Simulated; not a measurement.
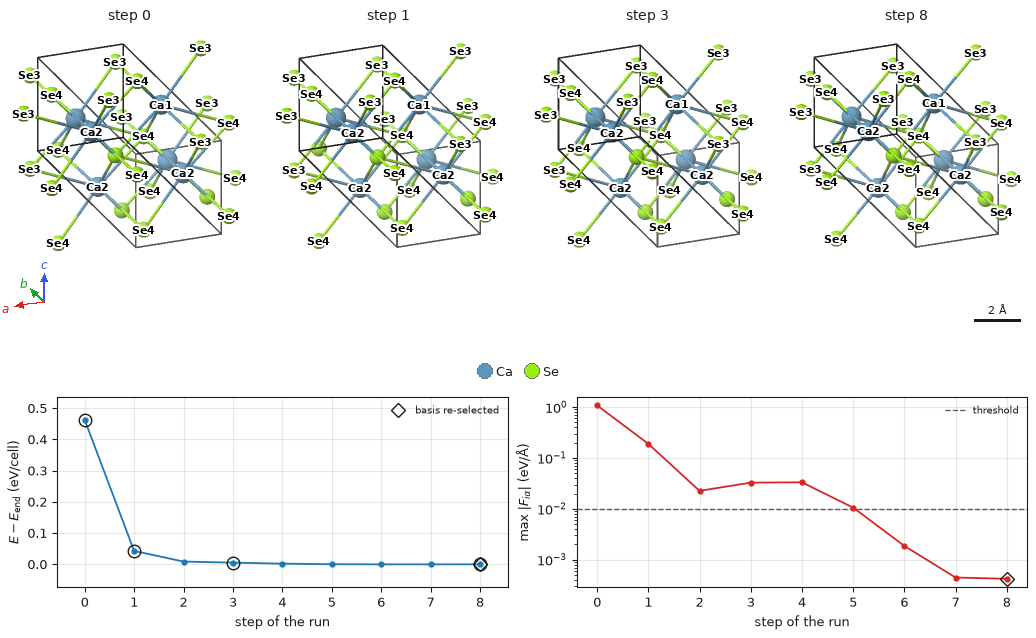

Frames of a relaxation of solid CaSe (built on the TlCl-63 type type), marked on the history of the run. The picture is a ball-and-stick view of the conventional cell (2 times the calculation's cell), seen from a free direction. Lengths and directions refer to the drawn axes.

All numbers below come from an electronic-structure code, DFT, PBEsol, plane waves, PAW.

The input:
```yaml
crystal:
  lattice:
    - [2.02409669, -5.79171124, 0.0]
    - [2.02409669, 5.79171124, 0.0]
    - [0.0, 0.0, 4.47059817]
  atoms:
    - { symbol: Ca, position: [0.38685498, 0.61314502, 0.75] }
    - { symbol: Ca, position: [0.61314502, 0.38685498, 0.25] }
    - { symbol: Se, position: [0.85650439, 0.14349561, 0.25] }
    - { symbol: Se, position: [0.14349561, 0.85650439, 0.75] }
kpoints:
  mp_grid: { grid: [6, 6, 6] }
hamiltonian:
  xc: pbesol
scf:
  occupations: { method: fermi_dirac, width: 0.03 }
relax:
  f_tol: 0.01
  cell: {}
  max_steps: 120
```

Launched with:
```bash
dft run input.yaml --threads 2 --pin off --max-ram 29491MiB --backend cpu --events-out ev --progress --plain --runs-dir out
```

Describe the path.

Answer. After 7 accepted moves (8 points after the start) the energy has fallen by 0.463 eV per cell of the calculation. The largest force component goes from 1.1 to 0.00042 eV/Å. The pressure goes from −2.82 to 0.01 GPa. At 1 point the geometry stayed and the basis and grid were re-selected for the new cell (energy shift of 0.2 meV per cell of the calculation at most each time). The largest moves relative to the cell, 0.22 Å, are those of Ca1 and Ca2. Ca1 goes along +b. By element the largest moves are Ca 0.22 Å, Se 0.21 Å. Cell: a 4.048 → 3.914 Å (−3.3 %), b 11.583 → 11.985 Å (+3.5 %), c 4.471 → 4.304 Å (−3.7 %). Volume −3.7 %. Some distances before and after: Ca1–Ca2 3.445 → 3.814 Å, Ca1–Se3 3.036 → 2.910 Å, Ca1–Se4 2.819 → 2.912 Å, Ca1–Se4 (another image) 3.596 → 3.649 Å. The space group stays Cmcm (No. 63). Energy changes below include the shifts from bases selected anew. From step 0 to 1: Se atoms move most (0.19 Å), volume −3.8 %, energy −0.420 eV per cell of the calculation. From step 1 to 3: Ca atoms move most (0.04 Å), volume −1.8 %, energy −37.6 meV per cell of the calculation. From step 3 to 8: Ca atoms move most (0.04 Å), volume +1.9 %, energy −5.3 meV per cell of the calculation.

The PBEsol relaxation behind this (4 atoms in its input) took 26 s on 2 threads of AMD EPYC 7R13 (Zen 3), with a peak memory of 0.62 GiB. The host was shared, so the time is rough. The program was a development build.
